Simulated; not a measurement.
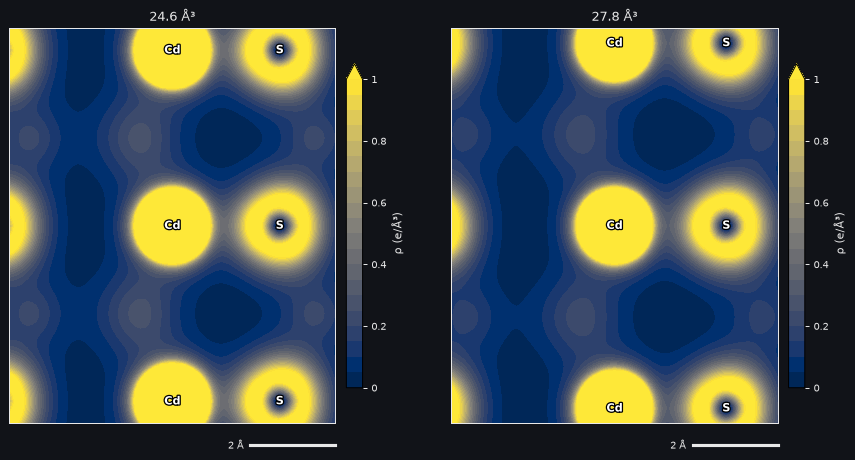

CdS. The valence electron density of cells scaled evenly to different volumes (given per atom above each panel), on the (11̄0) plane of each (indices in the axes of the cell below), at one length scale and on one colour scale.

Started from the wurtzite prototype, which need not be the ambient phase.

All numbers below come from DFT, r2SCAN, plane waves, PAW.

The density is the valence pseudo-density of a PAW calculation; it isn't the true density close to the nuclei.

The largest cell:

```yaml
crystal:
  lattice:
    - [4.28954, 0.00000, 0.00000]
    - [-2.14477, 3.71485, 0.00000]
    - [0.00000, 0.00000, 6.96899]
  atoms:
    - { symbol: Cd, position: [0.33333, 0.66667, 0.99904] }
    - { symbol: Cd, position: [0.66667, 0.33333, 0.49904] }
    - { symbol: S, position: [0.33333, 0.66667, 0.37596] }
    - { symbol: S, position: [0.66667, 0.33333, 0.87596] }
```

| volume (Å³/atom) | Cd–S contact in the plane (Å) | ρ at its midpoint (e/Å³) | pressure (GPa) | gap on the mesh (eV) | 
| --- | --- | --- | --- | --- |
| 24.65 | 2.525 | 0.421 | 1.9 | 1.71 | 
| 25.41 | 2.550 | ? | ? | ? | 
| 27.76 | 2.627 | 0.352 | −4.4 | 1.41 | 

Q: Estimate the missing row, and compare with the calculation.

A: Over the known rows ln ρ falls by 1.75 per Å of Cd–S distance (the line through the two), which gives 0.403 e/Å³ at 2.550 Å; the calculation gives 0.402 e/Å³. For the pressure, a straight line in volume between the neighbouring rows gives 0.4 GPa; the calculation gives 0.0, lower because pressure rises ever faster on compression. For the gap on the mesh, a straight line in volume between the neighbouring rows gives 1.64 eV; the calculation gives 1.63.

Run times: 3 timed runs behind this (r2SCAN single point; inputs of 4 atoms) took 14 to 16 s of wall time each, on 2 threads of AMD EPYC 7R13 (Zen 3). Launch command: `dft run input.yaml --threads 2 --pin off --max-ram 20275MiB --backend cpu --events-out ev --progress --plain --runs-dir out`. The hosts were shared, so the times are rough. The program was a development build.
